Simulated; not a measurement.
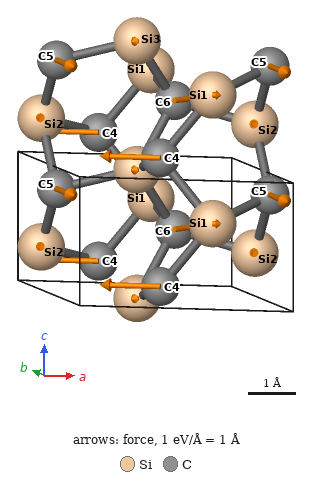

Starting geometry of crystalline SiC (a generated structure, set up in P3_221) (coarse preliminary run) with the computed forces as orange arrows. A ball-and-stick model of the cell of the calculation, repeated 1 × 1 × 2 with one cell outlined, seen slightly off an axis.

Level of theory: DFT PBE, scalar-relativistic, plane waves, PAW.

The input:
```yaml
crystal:
  lattice:
    - [4.71748674, 0.0, 0.0]
    - [-2.35874337, 4.08546336, 0.0]
    - [0.0, 0.0, 2.78210322]
  atoms:
    - { symbol: Si, position: [0.6226507, 0.0, 0.66666667] }
    - { symbol: Si, position: [0.0, 0.6226507, 0.33333333] }
    - { symbol: Si, position: [0.3773493, 0.3773493, 0.0] }
    - { symbol: C, position: [0.3773493, 0.0, 0.16666667] }
    - { symbol: C, position: [0.0, 0.3773493, 0.83333333] }
    - { symbol: C, position: [0.6226507, 0.6226507, 0.5] }
basis:
  ecutwfc: 420
kpoints:
  mp_grid: { grid: [6, 6, 6] }
hamiltonian:
  xc: pbe
scf:
  occupations: { method: gaussian, width: 0.1 }
  lower_state_search: "off"
output:
  forces: true
  stress: true
  eigenvalues: true
relax:
  adjacent_minimum: "off"
  f_tol: 0.04
  max_steps: 70
  cell: { stress_tol: 0.4 }
```

Launched with:
```bash
dft run input.yaml --threads 1 --pin off --max-ram 2560MiB --backend cpu --events-out ev --progress --plain --runs-dir out
```

Is this structure relaxed? If not, where do the atoms go?

It isn't relaxed: the largest force vector, on C atoms, is 1.35 eV/Å. The final displacements follow the starting forces only in part (cosine between the two patterns 0.41). The largest moves relative to the cell, 0.039 Å, are those of Si1, Si2 and Si3. Si2 goes along −b. Largest moves by element: Si 0.039 Å, C 0.025 Å. The drawn cell changes as follows: a = b 4.717 → 4.913 Å (+4.1 %), c 2.782 → 2.996 Å (+7.7 %); the volume changes by +16.8 %. Some distances before and after: Si1–C4 1.809 → 1.914 Å, Si1–C5 1.840 → 1.928 Å. Among the angles between lasting bonds that change: Si1–C5–Si3 122.1° → 125.5°, C5–Si1–C6 122.1° → 119.0°, Si2–C5–Si2 100.5° → 103.0°. The space group stays P3_221 (No. 154). The energy falls by 1.219 eV per cell of the calculation in 5 accepted moves (7 points after the start). Largest force component: 1.3 eV/Å at the start, 0.0015 eV/Å at the end. Pressure: 44.25 GPa at the start and 0.01 GPa at the end. At 2 points the geometry stayed and the basis and grid were re-selected for the new cell (energy shift of 35.9 meV per cell of the calculation at most each time). Cost: 38 s on 1 thread of Arm Neoverse V1, with other jobs on the host, peak memory 0.35 GiB.
